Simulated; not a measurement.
System: Ba3In2Br2O5, space group P1, 12 atoms in the cell, a structure borrowed from another compound.

```xyz
12
Lattice="0.0836 4.1890 0.0149 4.2120 0.0836 0.0489 1.9991 2.0910 -12.6588" Properties=species:S:1:pos:R:3 pbc="T T T"
Ba    2.0980    2.2251    0.0145
Ba    2.0547    2.1343   -3.9579
Ba    4.2769    4.3069   -8.6955
In    2.0795    2.1156  -10.6514
In    4.3174    4.2553   -1.8990
Br    1.9958    2.0816   -7.4610
Br    4.2014    4.2467   -5.1409
O     2.0739    4.2126  -10.4406
O     4.1086    2.2046  -10.3775
O     4.2516    2.3072   -2.2191
O     2.1935    4.2303   -2.2470
O     4.1724    0.0948    0.0401
```

DFT with r2SCAN, PAW plane waves, no spin polarisation, 4×4×2 k mesh, 500 eV cutoff, Fermi-Dirac smearing of 0.11 eV.

What Bader charges does it give?

The Bader charges are In +1.90 e, Ba from +1.51 to +1.58 e, Br −0.75 e and O −1.38 e. Summed over the cell, Ba gives up most (4.6 e) and O takes most (6.9 e).

The structure was built from a prototype or by substitution, so it need not be a known phase. The atoms aren't at rest in this cell (largest force 2.9 eV/Å), so the relaxed material can differ. The cell is at 7 GPa in this functional.

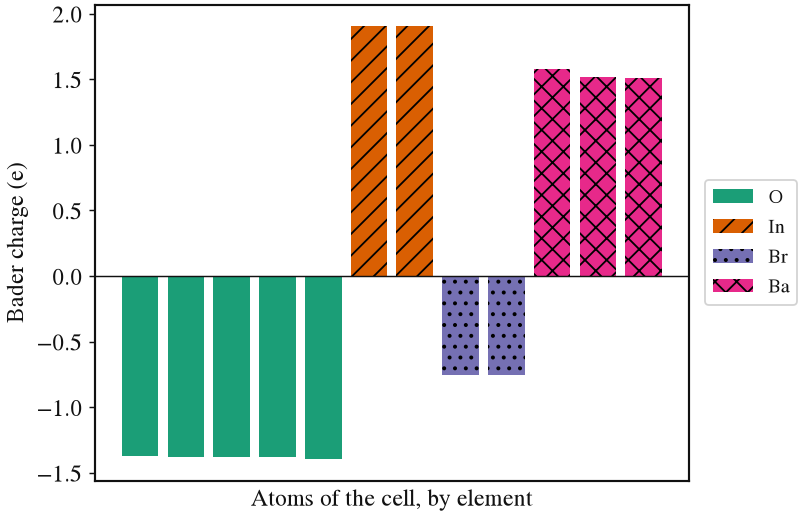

Bader charges of the atoms (positive: electrons lost).

Run time: the run behind this (12 atoms in its input) took 1.9 min on one thread (processor not recorded). The program was a development build.
